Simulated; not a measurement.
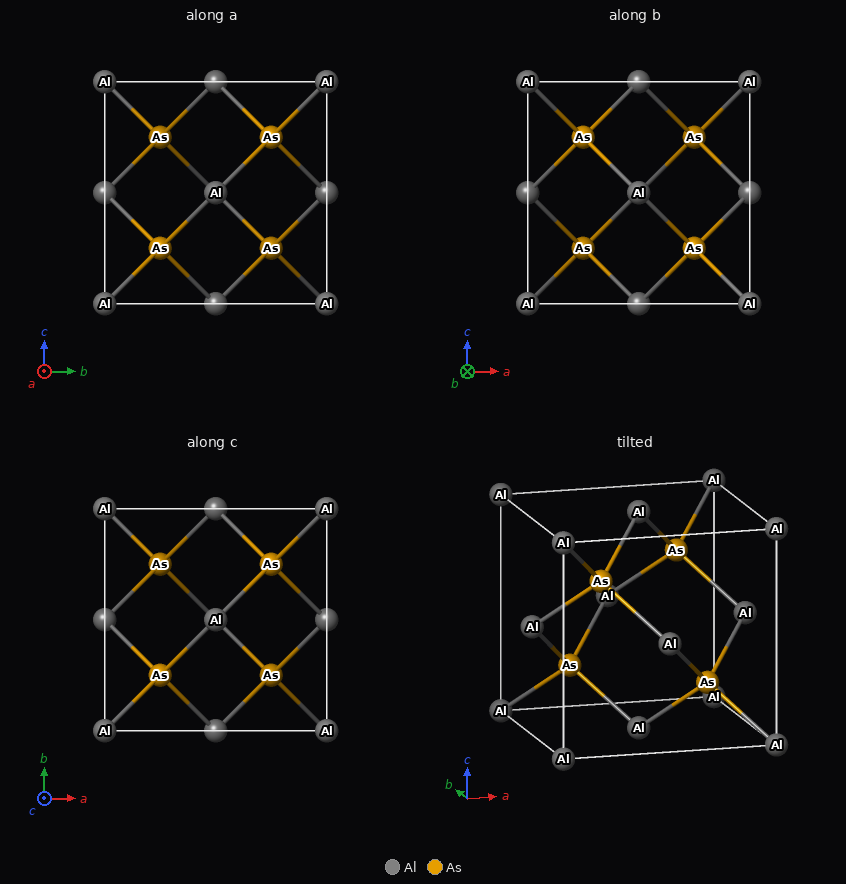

Shown here is a ball-and-stick view of the crystal, taken along the a axis, along the b axis, along the c axis and slightly off an axis. The edges of the conventional unit cell are marked.

Lattice parameters: a = 5.6778 Å, b = 5.6778 Å, c = 5.6778 Å, α = 90.000°, β = 90.000°, γ = 90.000°.

> Transcribe the picture into a CIF with its space group and independent sites.

```cif
data_structure
_symmetry_space_group_name_H-M 'F -4 3 m'
_symmetry_Int_Tables_number 216
_cell_length_a 5.6778
_cell_length_b 5.6778
_cell_length_c 5.6778
_cell_angle_alpha 90.000
_cell_angle_beta 90.000
_cell_angle_gamma 90.000
_cell_volume 183.04
loop_
_atom_site_label
_atom_site_type_symbol
_atom_site_symmetry_multiplicity
_atom_site_Wyckoff_symbol
_atom_site_fract_x
_atom_site_fract_y
_atom_site_fract_z
_atom_site_occupancy
Al1 Al 4 a 0.0000 0.0000 0.0000 1
As1 As 4 d 0.2500 0.2500 0.7500 1
```

The cell started as a structure type filled with these elements by a generator (whether the compound takes this form wasn't checked). Earlier steps of the study may have refined or changed the cell and positions. It was run through an electronic-structure code as a DFT input.
